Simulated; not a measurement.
**SrTiO3: one change and its effect**

System: SrTiO3 (5 atoms in the cell).
Method of run A: DFT, PBE, plane waves, PAW, Ueff = 4 eV on Ti d, no spin polarisation.

The structure is a cell in which some sites were substituted by a generator. Text and figures count atoms from 1; the logs count them from 0 in places.

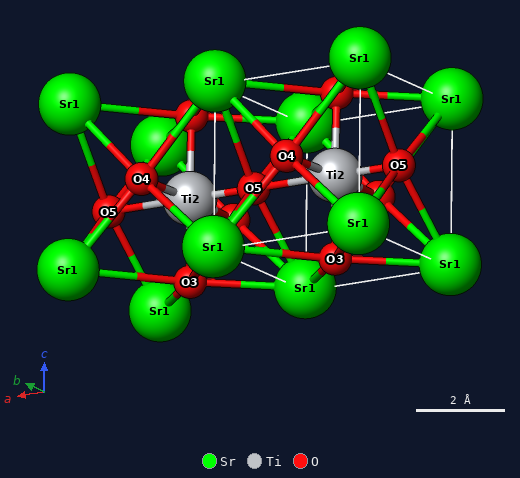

Fig. 1: The structure (ball-and-stick view of the cell of the calculation, repeated 2 × 1 × 1, seen at an oblique angle; atoms are numbered from 1 in the order of the input).

**Input, run A**
```yaml
crystal:
  lattice:
    - [3.941094, -0.000128, 0.033229]
    - [-0.000128, 3.946389, -0.034099]
    - [0.03338, -0.034254, 3.979944]
  atoms:
    - { symbol: Sr, position: [0.980723, 0.035947, 0.008728] }
    - { symbol: Ti, position: [0.479731, 0.511891, 0.498084] }
    - { symbol: O, position: [0.507002, 0.456737, 0.012677] }
    - { symbol: O, position: [0.508318, 0.99172, 0.501501] }
    - { symbol: O, position: [0.049889, 0.494693, 0.503043] }
  symmetry: { detect: false }
kpoints:
  mp_grid: { grid: [5, 5, 5], shift: [0.5, 0.5, 0.5] }
magnetization:
  spin_polarized: false
scf:
  occupations: { method: fermi_dirac, width: 0.0405 }
hamiltonian:
  pseudopotentials: { kind: paw }
  xc: pbe
  hubbard: { sites: [{ species: Ti, l: d, u_eff: 4.0 }], double_counting: fll }
basis:
  ecutwfc: 420
output:
  forces: true
  stress: true
  eigenvalues: true
```

Command:
```bash
dft run input.yaml --threads 1 --pin off --max-ram 2560MiB --backend cpu --events-out ev --progress --plain --runs-dir out
```

Hardware: 1 thread of Arm Neoverse V1, 24 GiB of memory available, shared host.

**Output, shortened to warnings, some set-up lines, iterations and results (run A)**
```
Basis set: ecut = 420 eV, 1215 PW (Γ), exchange–correlation on 54×54×54 points (8 copies of the dense FFT grid, shifted against one another)
Symmetry: 1 space group operations
k-points: 63 of 125 (time reversal used)
Initial density: superposition of atomic densities (chi_scale 0.1, normalization cell, long waves kept (reshape's long-wave potential 0.00 eV rms))
[...]
SCF iter   1: F=—  HF=-7751.038388 eV  |F-HF|=—  |Δ(HF+E_count)|=         —  Δρ=6.06e-2  dr2=2.51e0  ethr=3.10e-3  ⟨swp⟩=7.4  Hψ=8787  notcnv=0
SCF iter   2: F=—  HF=-7750.647224 eV  |F-HF|=—  |Δ(HF+E_count)|=   3.91e-1  Δρ=3.52e-2  dr2=5.83e-1  ethr=3.10e-3  ⟨swp⟩=3.8  Hψ=3671  notcnv=0  defer=63
SCF iter   3: F=—  HF=-7750.594357 eV  |F-HF|=—  |Δ(HF+E_count)|=   5.29e-2  Δρ=1.62e-2  dr2=1.81e-1  ethr=1.46e-3  ⟨swp⟩=2.3  Hψ=2482  notcnv=0  defer=63
SCF iter   4: F=—  HF=-7750.596192 eV  |F-HF|=—  |Δ(HF+E_count)|=   1.84e-3  Δρ=5.08e-3  dr2=1.05e-2  ethr=4.53e-4  ⟨swp⟩=2.6  Hψ=2814  notcnv=0  defer=63
SCF iter   5: F=—  HF=-7750.600819 eV  |F-HF|=—  |Δ(HF+E_count)|=   4.63e-3  Δρ=1.57e-3  dr2=1.24e-3  ethr=2.62e-5  ⟨swp⟩=2.0  Hψ=2525  notcnv=0  defer=63
SCF iter   6: F=—  HF=-7750.601131 eV  |F-HF|=—  |Δ(HF+E_count)|=   3.11e-4  Δρ=9.05e-4  dr2=4.38e-4  ethr=3.10e-6  ⟨swp⟩=2.0  Hψ=2493  notcnv=0  defer=63
SCF iter   7: F=—  HF=-7750.601089 eV  |F-HF|=—  |Δ(HF+E_count)|=   4.15e-5  Δρ=2.03e-4  dr2=1.89e-5  ethr=1.09e-6  ⟨swp⟩=2.0  Hψ=2384  notcnv=0  defer=63
SCF iter   8: F=—  HF=-7750.601117 eV  |F-HF|=—  |Δ(HF+E_count)|=   2.77e-5  Δρ=5.75e-5  dr2=2.94e-6  ethr=4.73e-8  ⟨swp⟩=2.0  Hψ=2500  notcnv=0  defer=63
SCF iter   9: F=—  HF=-7750.601117 eV  |F-HF|=—  |Δ(HF+E_count)|=   5.16e-7  Δρ=1.43e-5  dr2=1.12e-7  ethr=7.36e-9  ⟨swp⟩=2.4  Hψ=2499  notcnv=0  defer=63
SCF iter  10: F=-7750.601117 eV  HF=-7750.601117 eV  |F-HF|=7.52e-8  |Δ(HF+E_count)|=   5.83e-8  Δρ=1.33e-5  dr2=9.02e-8  ethr=2.50e-10  ⟨swp⟩=11.9  Hψ=7495  notcnv=0
SCF 1 converged in 10 iterations: F = -7750.601117 eV  dr2 = 9.02e-8
SCF converged after 10 iterations
Free energy (F): -7750.601117 eV
Harris-Foulkes:  -7750.601117 eV  (|F-HF|=7.52e-8)
Internal energy: -7750.601117 eV  (E = F + TS)
E sigma→0 (E₀):  -7750.601117 eV
Fermi energy:    11.203147 eV
--- Per-component energies (eV) ---
  E_band       = -226.542982
  E_kinetic    = 1049.407225
  E_local      = -2487.996861  (includes V_loc(G=0)·N_el)
  E_nonlocal   = 347.629163
  E_hartree    = 874.462817
  E_xc         = -496.745770
  E_vxc        = -572.545520  (∫ρ·V_xc dr)
  E_hubbard    = 3.439765  (on-site DFT+U / exact-exchange correction)
  E_vhub       = 2.351483  (the Hubbard potential's part of the band-sum identity)
  E_paw        = -4213.797411  (= ΣΔE_a)
  E_vpaw       = -314.324078  (= ΣTr[D̂ρ^β])
  E_aug_tail   = 0.007575  (compensation charges beyond the density's cutoff)
  E_ewald      = -2827.007620
  E_smearing   = -0.000000  (= −TS)
  E_closure    = 0.000000  (closes the sum)
  Σ components = -7750.601117   (vs F -7750.601117, Δ=0.00e0)
--- Forces (eV/Å), atoms counted from 1 ---
  atom   1  Sr     0.25941121    -0.38184188    -0.14816205
  atom   2  Ti     2.45233619    -0.05987670     0.18977785
  atom   3  O      0.56360549     0.63379311    -0.48344034
  atom   4  O      0.69901358    -0.13917398     0.18478989
  atom   5  O     -3.97442408    -0.05293551     0.25703174
  max |Σ_I F_I| component: 5.76e-5 eV/Å
--- Stress (GPa, compression-positive) ---
       16.370471      -0.898104      -1.939503
       -0.898105       4.458121       1.728205
       -1.939503       1.728205       0.815243
  P = ⅓ Tr σ = 7.2146 GPa (72.146 kbar)
Occupation matrices written to [file]
```

Run B used a changed input.

**The two runs side by side**

| quantity | run A | run B |
| --- | --- | --- |
| outcome | converged | converged |
| free energy per atom (eV) | −1550.1202 | −1550.8291 |
| gap on the mesh (eV) | 3.02 | 2.61 |
| pressure (GPa) | 7.21 | 5.61 |
| largest force (eV/Å) | 3.983 | 3.577 |
| SCF iterations | 10 | 6 |
| irreducible k-points | 63 | 63 |
| plane waves at Γ | 1215 | 1215 |
| wall time (shared host) | 17 s | 10 s |

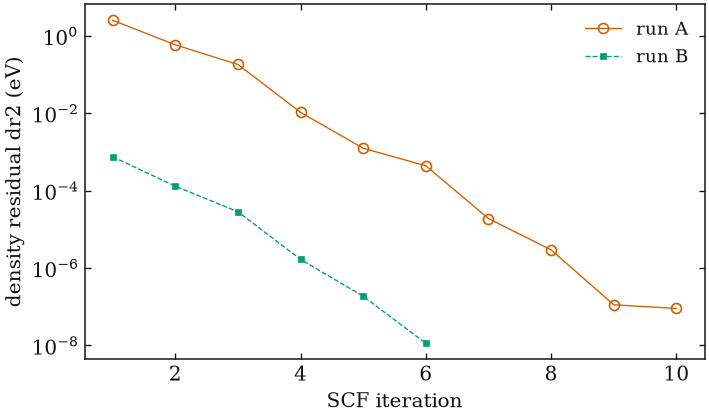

Fig. 2: Convergence of the two runs: density residual dr2 against the SCF iteration. Run A takes 10 iterations in all, and run B takes 6.

Which change of the input explains these differences?

The change (lines with − go, lines with + come):
```diff
-  symmetry: { detect: false }
-  hubbard: { sites: [{ species: Ti, l: d, u_eff: 4.0 }], double_counting: fll }
```

The total energies belong to different models, so their difference says nothing on which is more stable or more accurate. The gap on the mesh goes from 3.02 to 2.61 eV. The pressure goes from 7.21 to 5.61 GPa. The largest force goes from 3.983 to 3.577 eV/Å. U penalises partly filled orbitals: filled states of the shell move down and empty ones up, so the larger U gives the wider gap. The SCF takes 6 iterations against 10. On the same kind of shared host run B took about 0.6 times as long. The two runs start from different initial densities, which also moves the count.

**Output, shortened to warnings, some set-up lines, iterations and results (run B)**
```
Basis set: ecut = 420 eV, 1215 PW (Γ), exchange–correlation on 54×54×54 points (8 copies of the dense FFT grid, shifted against one another)
Symmetry: 1 space group operations
k-points: 63 of 125 (time reversal used)
Initial density: superposition of atomic densities (neutral atoms: chi_scale 0, normalization atom), corrected by the library's trained network
[...]
SCF iter   1: F=—  HF=-7754.142385 eV  |F-HF|=—  |Δ(HF+E_count)|=         —  Δρ=1.51e-3  dr2=7.48e-4  ethr=1.77e-3  ⟨swp⟩=7.3  Hψ=8501  notcnv=0
SCF iter   2: F=—  HF=-7754.145373 eV  |F-HF|=—  |Δ(HF+E_count)|=   2.99e-3  Δρ=7.59e-4  dr2=1.30e-4  ethr=1.87e-6  ⟨swp⟩=3.3  Hψ=3924  notcnv=0  defer=3
SCF iter   3: F=—  HF=-7754.145579 eV  |F-HF|=—  |Δ(HF+E_count)|=   2.07e-4  Δρ=3.30e-4  dr2=2.84e-5  ethr=3.25e-7  ⟨swp⟩=2.5  Hψ=2417  notcnv=0  defer=3
SCF iter   4: F=—  HF=-7754.145505 eV  |F-HF|=—  |Δ(HF+E_count)|=   7.39e-5  Δρ=5.93e-5  dr2=1.67e-6  ethr=7.09e-8  ⟨swp⟩=2.0  Hψ=2642  notcnv=0  defer=3
SCF iter   5: F=—  HF=-7754.145506 eV  |F-HF|=—  |Δ(HF+E_count)|=   3.05e-7  Δρ=1.72e-5  dr2=1.86e-7  ethr=4.18e-9  ⟨swp⟩=2.0  Hψ=2103  notcnv=0  defer=3
SCF iter   6: F=-7754.145506 eV  HF=-7754.145506 eV  |F-HF|=1.08e-9  |Δ(HF+E_count)|=   9.62e-8  Δρ=4.05e-6  dr2=1.13e-8  ethr=2.50e-10  ⟨swp⟩=8.9  Hψ=7192  notcnv=0
SCF 1 converged in 6 iterations: F = -7754.145506 eV  dr2 = 1.13e-8
SCF converged after 6 iterations
Free energy (F): -7754.145506 eV
Harris-Foulkes:  -7754.145506 eV  (|F-HF|=1.08e-9)
Internal energy: -7754.145506 eV  (E = F + TS)
E sigma→0 (E₀):  -7754.145506 eV
Fermi energy:    10.829811 eV
--- Per-component energies (eV) ---
  E_band       = -224.552933
  E_kinetic    = 1049.283912
  E_local      = -2493.808834  (includes V_loc(G=0)·N_el)
  E_nonlocal   = 348.962792
  E_hartree    = 879.289669
  E_xc         = -496.399727
  E_vxc        = -572.110512  (∫ρ·V_xc dr)
  E_paw        = -4214.473237  (= ΣΔE_a)
  E_vpaw       = -315.465699  (= ΣTr[D̂ρ^β])
  E_aug_tail   = 0.007538  (compensation charges beyond the density's cutoff)
  E_ewald      = -2827.007620
  E_smearing   = -0.000000  (= −TS)
  E_closure    = 0.000000  (closes the sum)
  Σ components = -7754.145506   (vs F -7754.145506, Δ=0.00e0)
--- Forces (eV/Å), atoms counted from 1 ---
  atom   1  Sr     0.26326307    -0.39387222    -0.14346451
  atom   2  Ti     2.00310988     0.12315861     0.06631324
  atom   3  O      0.58637663     0.63793377    -0.39644284
  atom   4  O      0.71389069    -0.32087574     0.20174442
  atom   5  O     -3.56662639    -0.04634472     0.27184522
  max |Σ_I F_I| component: 1.39e-5 eV/Å
--- Stress (GPa, compression-positive) ---
       14.607689      -0.967807      -1.921620
       -0.967807       2.889358       1.681201
       -1.921621       1.681201      -0.666140
  P = ⅓ Tr σ = 5.6103 GPa (56.103 kbar)
```
